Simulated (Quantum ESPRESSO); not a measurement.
Projected density-of-states run, with input and output: Ti₂AlC (part 1 of 4)

- system: Ti₂AlC (8 atoms in the cell)
- method: Kohn-Sham DFT of a periodic cell, LDA, SSSP 1.3 efficiency PBE, no spin polarisation (Quantum ESPRESSO 7.5)

The structure was built on a prototype by a generator; it need not be a known phase.

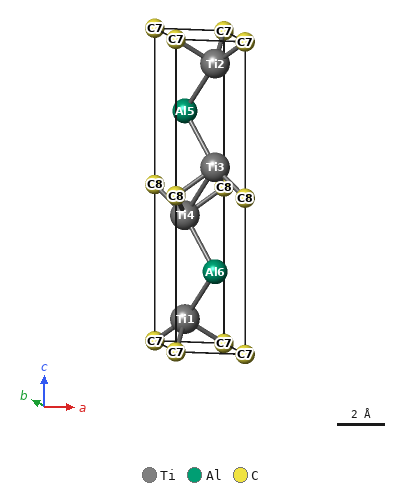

*The structure as given in the input (ball-and-stick view of the cell of the calculation, seen slightly off an axis; atoms are numbered from 1 in the order of the input).*

### Input
```
&CONTROL
  calculation = 'scf'
  prefix = 'pwscf'
  outdir = './tmp'
  pseudo_dir = './pseudo'
  tprnfor = .true.
  tstress = .true.
  disk_io = 'low'
/
&SYSTEM
  ibrav = 0
  celldm(1) = 8
  nat = 8
  ntyp = 3
  ecutwfc = 55
  ecutrho = 440
  nbnd = 42
  input_dft = 'pz'
  occupations = 'smearing'
  smearing = 'mv'
  degauss = 0.00734986
/
&ELECTRONS
  conv_thr = 1.6d-09
  electron_maxstep = 120
  mixing_beta = 0.5
/
ATOMIC_SPECIES
Ti    47.8670 ti_pbe_v1.4.uspp.F.UPF
Al    26.9815 Al.pbe-n-kjpaw_psl.1.0.0.UPF
C     12.0110 C.pbe-n-kjpaw_psl.1.0.0.UPF
CELL_PARAMETERS alat
  0.7180959273578   0.0000000000000   0.0000000000000
 -0.3590479636789   0.6218893154449   0.0000000000000
  0.0000000000000   0.0000000000000   3.2101722542080
ATOMIC_POSITIONS crystal
Ti     0.3333333333    0.6666666667    0.0840000000
Ti     0.6666666667    0.3333333333    0.9160000000
Ti     0.6666666667    0.3333333333    0.5840000000
Ti     0.3333333333    0.6666666667    0.4160000000
Al     0.3333333333    0.6666666667    0.7500000000
Al     0.6666666667    0.3333333333    0.2500000000
C      0.0000000000    0.0000000000    0.0000000000
C      0.0000000000    0.0000000000    0.5000000000
K_POINTS automatic
16 16 4 0 0 0
```

### File nscf.in
```
&CONTROL
  calculation = 'nscf'
  prefix = 'pwscf'
  outdir = './tmp'
  pseudo_dir = './pseudo'
  disk_io = 'low'
/
&SYSTEM
  ibrav = 0
  celldm(1) = 8
  nat = 8
  ntyp = 3
  ecutwfc = 55
  ecutrho = 440
  nbnd = 42
  input_dft = 'pz'
  occupations = 'tetrahedra_opt'
/
&ELECTRONS
  conv_thr = 1d-08
  electron_maxstep = 120
  mixing_beta = 0.5
  startingwfc = 'random'
/
ATOMIC_SPECIES
Ti    47.8670 ti_pbe_v1.4.uspp.F.UPF
Al    26.9815 Al.pbe-n-kjpaw_psl.1.0.0.UPF
C     12.0110 C.pbe-n-kjpaw_psl.1.0.0.UPF
CELL_PARAMETERS alat
  0.7180959273578   0.0000000000000   0.0000000000000
 -0.3590479636789   0.6218893154449   0.0000000000000
  0.0000000000000   0.0000000000000   3.2101722542080
ATOMIC_POSITIONS crystal
Ti     0.3333333333    0.6666666667    0.0840000000
Ti     0.6666666667    0.3333333333    0.9160000000
Ti     0.6666666667    0.3333333333    0.5840000000
Ti     0.3333333333    0.6666666667    0.4160000000
Al     0.3333333333    0.6666666667    0.7500000000
Al     0.6666666667    0.3333333333    0.2500000000
C      0.0000000000    0.0000000000    0.0000000000
C      0.0000000000    0.0000000000    0.5000000000
K_POINTS automatic
24 24 6 0 0 0
```

### File projwfc.in
```
&PROJWFC
  prefix = 'pwscf'
  outdir = './tmp'
  filpdos = 'p'
  Emin = -3
  Emax = 22
  DeltaE = 0.05
/
```

Run on 4 threads of AMD EPYC (Zen 3), 32 GiB of memory available, shared host.

Launch command:
```bash
OMP_NUM_THREADS=1 mpirun -n 4 pw.x -nk 4 -in pw.in > pw.out
OMP_NUM_THREADS=1 mpirun -n 4 pw.x -nk 4 -in nscf.in > nscf.out
OMP_NUM_THREADS=1 mpirun -n 1 projwfc.x -in projwfc.in > projwfc.out
```

### Output
```
This program is part of the open-source Quantum ESPRESSO suite
     for quantum simulation of materials; please cite
         "P. Giannozzi et al., J. Phys.:Condens. Matter 21 395502 (2009);
         "P. Giannozzi et al., J. Phys.:Condens. Matter 29 465901 (2017);
         "P. Giannozzi et al., J. Chem. Phys. 152 154105 (2020);
          URL
     in publications or presentations arising from this work. More details at

     file Al.pbe-n-kjpaw_psl.1.0.0.UPF: wavefunction(s)  3S 3P renormalized
     file C.pbe-n-kjpaw_psl.1.0.0.UPF: wavefunction(s)  2S 2P renormalized

     IMPORTANT: XC functional enforced from input :
     Exchange-correlation= PZ
                           (   1   1   0   0   0   0   0)
     Any further DFT definition will be discarded
     Please, verify this is what you really want

     Message from routine setup:
     using ibrav=0 with symmetry is DISCOURAGED, use correct ibrav instead

     K-points division:     npool     =       4
     Subspace diagonalization in iterative solution of the eigenvalue problem:
     a serial algorithm will be used

     G-vector sticks info
     --------------------
     sticks:   dense  smooth     PW     G-vecs:    dense   smooth      PW
     Sum        1003     499    151               114345    40507    6637

     Using Slab Decomposition

     bravais-lattice index     =            0
     lattice parameter (alat)  =       8.0000  a.u.
     unit-cell volume          =     733.9963 (a.u.)^3
     number of atoms/cell      =            8
     number of atomic types    =            3
     number of electrons       =        62.00
     number of Kohn-Sham states=           42
     kinetic-energy cutoff     =      55.0000  Ry
     charge density cutoff     =     440.0000  Ry
     scf convergence threshold =      1.6E-09
     mixing beta               =       0.5000
     number of iterations used =            8  plain     mixing
     Exchange-correlation= PZ
                           (   1   1   0   0   0   0   0)

     celldm(1)=   8.000000  celldm(2)=   0.000000  celldm(3)=   0.000000
     celldm(4)=   0.000000  celldm(5)=   0.000000  celldm(6)=   0.000000

     crystal axes: (cart. coord. in units of alat)
               a(1) = (   0.718096   0.000000   0.000000 )
               a(2) = (  -0.359048   0.621889   0.000000 )
               a(3) = (   0.000000   0.000000   3.210172 )

     reciprocal axes: (cart. coord. in units 2 pi/alat)
               b(1) = (  1.392572  0.804002 -0.000000 )
               b(2) = (  0.000000  1.608003  0.000000 )
               b(3) = (  0.000000 -0.000000  0.311510 )

     PseudoPot. # 1 for Ti read from file:
     ti_pbe_v1.4.uspp.F.UPF
     Pseudo is Ultrasoft + core correction, Zval = 12.0
     Generated by new atomic code, or converted to UPF format
     Using radial grid of  851 points,  6 beta functions with:
                l(1) =   0
                l(2) =   0
                l(3) =   1
                l(4) =   1
                l(5) =   2
                l(6) =   2
     Q(r) pseudized with  6 coefficients,  rinner =    1.000   1.000   1.000
                                                       1.000   1.000

     PseudoPot. # 2 for Al read from file:
     Al.pbe-n-kjpaw_psl.1.0.0.UPF
     Pseudo is Projector augmented-wave + core cor, Zval =  3.0
     Generated using "atomic" code by A. Dal Corso  v.5.1
     Shape of augmentation charge: PSQ
     Using radial grid of 1135 points,  6 beta functions with:
                l(1) =   0
                l(2) =   0
                l(3) =   1
                l(4) =   1
                l(5) =   2
                l(6) =   2
     Q(r) pseudized with 0 coefficients

     PseudoPot. # 3 for C  read from file:
     C.pbe-n-kjpaw_psl.1.0.0.UPF
     Pseudo is Projector augmented-wave + core cor, Zval =  4.0
     Generated using "atomic" code by A. Dal Corso  v.5.1
     Shape of augmentation charge: PSQ
     Using radial grid of 1073 points,  4 beta functions with:
                l(1) =   0
                l(2) =   0
                l(3) =   1
                l(4) =   1
     Q(r) pseudized with 0 coefficients

     atomic species   valence    mass     pseudopotential
     Ti               12.00    47.86700     Ti( 1.00)
     Al                3.00    26.98150     Al( 1.00)
     C                 4.00    12.01100     C ( 1.00)

     24 Sym. Ops., with inversion, found (12 have fractional translation)

   Cartesian axes

     site n.     atom                  positions (alat units)
         1        Ti     tau(   1) = (  -0.0000000   0.4145929   0.2696545  )
         2        Ti     tau(   2) = (   0.3590480   0.2072964   2.9405178  )
         3        Ti     tau(   3) = (   0.3590480   0.2072964   1.8747406  )
         4        Ti     tau(   4) = (  -0.0000000   0.4145929   1.3354317  )
         5        Al     tau(   5) = (  -0.0000000   0.4145929   2.4076292  )
         6        Al     tau(   6) = (   0.3590480   0.2072964   0.8025431  )
         7        C      tau(   7) = (   0.0000000   0.0000000   0.0000000  )
         8        C      tau(   8) = (   0.0000000   0.0000000   1.6050861  )

     number of k points=    90  Marzari-Vanderbilt smearing, width (Ry)=  0.0073
                       cart. coord. in units 2pi/alat
        k(    1) = (   0.0000000   0.0000000   0.0000000), wk =   0.0019531
        k(    2) = (   0.0000000   0.0000000   0.0778774), wk =   0.0039062
        k(    3) = (   0.0000000   0.0000000  -0.1557549), wk =   0.0019531
        k(    4) = (   0.0000000   0.1005002   0.0000000), wk =   0.0117188
        k(    5) = (   0.0000000   0.1005002   0.0778774), wk =   0.0234375
        k(    6) = (   0.0000000   0.1005002  -0.1557549), wk =   0.0117188
        k(    7) = (   0.0000000   0.2010004   0.0000000), wk =   0.0117188
        k(    8) = (   0.0000000   0.2010004   0.0778774), wk =   0.0234375
        k(    9) = (   0.0000000   0.2010004  -0.1557549), wk =   0.0117188
        k(   10) = (   0.0000000   0.3015006   0.0000000), wk =   0.0117188
        k(   11) = (   0.0000000   0.3015006   0.0778774), wk =   0.0234375
        k(   12) = (   0.0000000   0.3015006  -0.1557549), wk =   0.0117188
        k(   13) = (   0.0000000   0.4020008   0.0000000), wk =   0.0117188
        k(   14) = (   0.0000000   0.4020008   0.0778774), wk =   0.0234375
        k(   15) = (   0.0000000   0.4020008  -0.1557549), wk =   0.0117188
        k(   16) = (   0.0000000   0.5025010   0.0000000), wk =   0.0117188
        k(   17) = (   0.0000000   0.5025010   0.0778774), wk =   0.0234375
        k(   18) = (   0.0000000   0.5025010  -0.1557549), wk =   0.0117188
        k(   19) = (   0.0000000   0.6030012   0.0000000), wk =   0.0117188
        k(   20) = (   0.0000000   0.6030012   0.0778774), wk =   0.0234375
        k(   21) = (   0.0000000   0.6030012  -0.1557549), wk =   0.0117188
        k(   22) = (   0.0000000   0.7035014   0.0000000), wk =   0.0117188
        k(   23) = (   0.0000000   0.7035014   0.0778774), wk =   0.0234375
        k(   24) = (   0.0000000   0.7035014  -0.1557549), wk =   0.0117188
        k(   25) = (   0.0000000  -0.8040016   0.0000000), wk =   0.0058594
        k(   26) = (   0.0000000  -0.8040016   0.0778774), wk =   0.0117188
        k(   27) = (   0.0000000  -0.8040016  -0.1557549), wk =   0.0058594
        k(   28) = (   0.0870357   0.1507503   0.0000000), wk =   0.0117188
        k(   29) = (   0.0870357   0.1507503   0.0778774), wk =   0.0234375
        k(   30) = (   0.0870357   0.1507503  -0.1557549), wk =   0.0117188
        k(   31) = (   0.0870357   0.2512505   0.0000000), wk =   0.0234375
        k(   32) = (   0.0870357   0.2512505   0.0778774), wk =   0.0468750
        k(   33) = (   0.0870357   0.2512505  -0.1557549), wk =   0.0234375
        k(   34) = (   0.0870357   0.3517507   0.0000000), wk =   0.0234375
        k(   35) = (   0.0870357   0.3517507   0.0778774), wk =   0.0468750
        k(   36) = (   0.0870357   0.3517507  -0.1557549), wk =   0.0234375
        k(   37) = (   0.0870357   0.4522509   0.0000000), wk =   0.0234375
        k(   38) = (   0.0870357   0.4522509   0.0778774), wk =   0.0468750
        k(   39) = (   0.0870357   0.4522509  -0.1557549), wk =   0.0234375
        k(   40) = (   0.0870357   0.5527511   0.0000000), wk =   0.0234375
        k(   41) = (   0.0870357   0.5527511   0.0778774), wk =   0.0468750
        k(   42) = (   0.0870357   0.5527511  -0.1557549), wk =   0.0234375
        k(   43) = (   0.0870357   0.6532513   0.0000000), wk =   0.0234375
        k(   44) = (   0.0870357   0.6532513   0.0778774), wk =   0.0468750
        k(   45) = (   0.0870357   0.6532513  -0.1557549), wk =   0.0234375
        k(   46) = (   0.0870357   0.7537515   0.0000000), wk =   0.0234375
        k(   47) = (   0.0870357   0.7537515   0.0778774), wk =   0.0468750
        k(   48) = (   0.0870357   0.7537515  -0.1557549), wk =   0.0234375
        k(   49) = (   0.1740715   0.3015006   0.0000000), wk =   0.0117188
        k(   50) = (   0.1740715   0.3015006   0.0778774), wk =   0.0234375
        k(   51) = (   0.1740715   0.3015006  -0.1557549), wk =   0.0117188
        k(   52) = (   0.1740715   0.4020008   0.0000000), wk =   0.0234375
        k(   53) = (   0.1740715   0.4020008   0.0778774), wk =   0.0468750
        k(   54) = (   0.1740715   0.4020008  -0.1557549), wk =   0.0234375
        k(   55) = (   0.1740715   0.5025010   0.0000000), wk =   0.0234375
        k(   56) = (   0.1740715   0.5025010   0.0778774), wk =   0.0468750
        k(   57) = (   0.1740715   0.5025010  -0.1557549), wk =   0.0234375
        k(   58) = (   0.1740715   0.6030012   0.0000000), wk =   0.0234375
        k(   59) = (   0.1740715   0.6030012   0.0778774), wk =   0.0468750
        k(   60) = (   0.1740715   0.6030012  -0.1557549), wk =   0.0234375
        k(   61) = (   0.1740715   0.7035014   0.0000000), wk =   0.0234375
        k(   62) = (   0.1740715   0.7035014   0.0778774), wk =   0.0468750
        k(   63) = (   0.1740715   0.7035014  -0.1557549), wk =   0.0234375
        k(   64) = (   0.1740715   0.8040016   0.0000000), wk =   0.0117188
        k(   65) = (   0.1740715   0.8040016   0.0778774), wk =   0.0234375
        k(   66) = (   0.1740715   0.8040016  -0.1557549), wk =   0.0117188
        k(   67) = (   0.2611072   0.4522509   0.0000000), wk =   0.0117188
        k(   68) = (   0.2611072   0.4522509   0.0778774), wk =   0.0234375
        k(   69) = (   0.2611072   0.4522509  -0.1557549), wk =   0.0117188
        k(   70) = (   0.2611072   0.5527511   0.0000000), wk =   0.0234375
        k(   71) = (   0.2611072   0.5527511   0.0778774), wk =   0.0468750
        k(   72) = (   0.2611072   0.5527511  -0.1557549), wk =   0.0234375
        k(   73) = (   0.2611072   0.6532513   0.0000000), wk =   0.0234375
        k(   74) = (   0.2611072   0.6532513   0.0778774), wk =   0.0468750
        k(   75) = (   0.2611072   0.6532513  -0.1557549), wk =   0.0234375
        k(   76) = (   0.2611072   0.7537515   0.0000000), wk =   0.0234375
        k(   77) = (   0.2611072   0.7537515   0.0778774), wk =   0.0468750
        k(   78) = (   0.2611072   0.7537515  -0.1557549), wk =   0.0234375
        k(   79) = (   0.3481429   0.6030012   0.0000000), wk =   0.0117188
        k(   80) = (   0.3481429   0.6030012   0.0778774), wk =   0.0234375
        k(   81) = (   0.3481429   0.6030012  -0.1557549), wk =   0.0117188
        k(   82) = (   0.3481429   0.7035014   0.0000000), wk =   0.0234375
        k(   83) = (   0.3481429   0.7035014   0.0778774), wk =   0.0468750
        k(   84) = (   0.3481429   0.7035014  -0.1557549), wk =   0.0234375
        k(   85) = (   0.3481429   0.8040016   0.0000000), wk =   0.0117188
        k(   86) = (   0.3481429   0.8040016   0.0778774), wk =   0.0234375
        k(   87) = (   0.3481429   0.8040016  -0.1557549), wk =   0.0117188
        k(   88) = (   0.4351786   0.7537515   0.0000000), wk =   0.0117188
        k(   89) = (   0.4351786   0.7537515   0.0778774), wk =   0.0234375
        k(   90) = (   0.4351786   0.7537515  -0.1557549), wk =   0.0117188

     Dense  grid:   114345 G-vectors     FFT dimensions: (  40,  40, 180)

     Smooth grid:    40507 G-vectors     FFT dimensions: (  27,  27, 128)

     Check: negative core charge=   -0.000003

     Initial potential from superposition of free atoms

     starting charge      57.9952, renormalised to      62.0000

     negative rho (up, down):  5.348E-03 0.000E+00
     Starting wfcs are   56 randomized atomic wfcs
     Checking if some PAW data can be deallocated...

     Self-consistent Calculation

     iteration #  1     ecut=    55.00 Ry     beta= 0.50
     Davidson diagonalization with overlap
     ethr =  1.00E-02,  avg # of iterations =  3.3

     negative rho (up, down):  6.632E-03 0.000E+00

     total energy              =    -586.17163711 Ry
     estimated scf accuracy    <       3.50415677 Ry

     iteration #  2     ecut=    55.00 Ry     beta= 0.50
     Davidson diagonalization with overlap
     ethr =  5.65E-03,  avg # of iterations =  3.8

     negative rho (up, down):  4.456E-03 0.000E+00

     total energy              =    -587.14388774 Ry
     estimated scf accuracy    <       2.47933049 Ry

     iteration #  3     ecut=    55.00 Ry     beta= 0.50
     Davidson diagonalization with overlap
     ethr =  4.00E-03,  avg # of iterations =  3.2

     negative rho (up, down):  3.953E-03 0.000E+00

     total energy              =    -587.52253395 Ry
     estimated scf accuracy    <       0.05610854 Ry

     iteration #  4     ecut=    55.00 Ry     beta= 0.50
     Davidson diagonalization with overlap
     ethr =  9.05E-05,  avg # of iterations =  5.6

     negative rho (up, down):  3.816E-03 0.000E+00

     total energy              =    -587.56138388 Ry
     estimated scf accuracy    <       0.08223705 Ry

     iteration #  5     ecut=    55.00 Ry     beta= 0.50
     Davidson diagonalization with overlap
     ethr =  9.05E-05,  avg # of iterations =  2.5

     negative rho (up, down):  3.843E-03 0.000E+00

     total energy              =    -587.56004116 Ry
     estimated scf accuracy    <       0.02661191 Ry
```

Time and hardware: the Quantum ESPRESSO run behind this (8 atoms in its input) took 13 min of wall time on 4 MPI ranks of AMD EPYC 7R43 (Zen 3). The machine was shared, so the time is rough.
